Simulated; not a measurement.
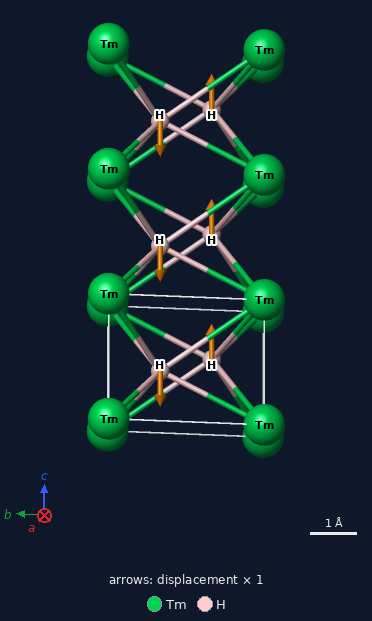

This is a relaxation of solid TmH2 (a generated structure, set up in P-3m1) (coarse preliminary run). The starting structure is drawn; orange arrows show the displacements (the part carried along by the change of the cell is left out), at their true length.

The picture is a ball-and-stick view of the cell of the calculation, repeated 1 × 1 × 3 with one cell outlined, seen from a free direction.

Theory: DFT PBE, scalar-relativistic, plane waves, PAW; 4f electrons in the core of a trivalent norm-conserving potential.

Input
```yaml
crystal:
  lattice:
    - [4.00695898, 0.0, 0.0]
    - [-2.00347949, 3.47012827, 0.0]
    - [0.0, 0.0, 2.78290117]
  atoms:
    - { symbol: Tm, position: [0.0, 0.0, 0.0] }
    - { symbol: H, position: [0.33333333, 0.66666667, 0.43000001] }
    - { symbol: H, position: [0.66666667, 0.33333333, 0.56999999] }
basis:
  ecutwfc: 690
kpoints:
  mp_grid: { grid: [6, 6, 6] }
hamiltonian:
  xc: pbe
  pseudopotentials:
    kind: paw
    paw: { Tm: "pseudopotentials/pbe/nc/lanthanide_3plus/Tm.nc.paw" }
scf:
  occupations: { method: gaussian, width: 0.1 }
  lower_state_search: "off"
output:
  forces: true
  stress: true
  eigenvalues: true
relax:
  adjacent_minimum: "off"
  f_tol: 0.04
  max_steps: 70
  cell: { stress_tol: 0.4 }
```

Run as
```bash
dft run input.yaml --threads 1 --pin off --max-ram 2560MiB --backend cpu --events-out ev --progress --plain --runs-dir out
```

Q: Atoms of which element are displaced furthest, and by how much?

A: Hydrogen: up to 0.80 Å, against 0.00 Å for thulium.

Q: What did the optimiser do to the structure, and how much energy did it gain?

A: The largest moves relative to the cell, 0.80 Å, are those of H2 and H3. H2 goes along −c. Tm stays in place. The drawn cell changes as follows: a = b 4.007 → 3.547 Å (−11.5 %), c 2.783 → 3.417 Å (+22.8 %); the volume changes by −3.8 %. Some distances before and after: Tm1–Tm1 2.783 → 3.417 Å, Tm1–H2 2.805 → 3.425 Å, Tm1–Tm1 (another image) 4.007 → 3.547 Å, Tm1–H2 (another image) 2.605 → 2.155 Å. Bond angles that change, for instance: Tm1–H2–Tm1 100.6° → 110.7°, H2–Tm1–H2 100.6° → 110.7°, H2–Tm1–H3 79.4° → 69.3°. The space group stays P-3m1 (No. 164). After 8 accepted moves (10 points after the start) the energy has fallen by 458 meV per atom. Largest force component: 0.43 eV/Å at the start, 0.0034 eV/Å at the end. The pressure goes from −5.29 to 0.14 GPa. At 2 points the geometry stayed and the basis and grid were re-selected for the new cell (energy shift of 9.5 meV per atom at most each time). Cost: 25 s on 1 thread of Arm Neoverse V1, with other jobs on the host, peak memory 0.31 GiB.

Limits of the set-up: the k-point mesh may be coarse for a cell with partly filled bands.
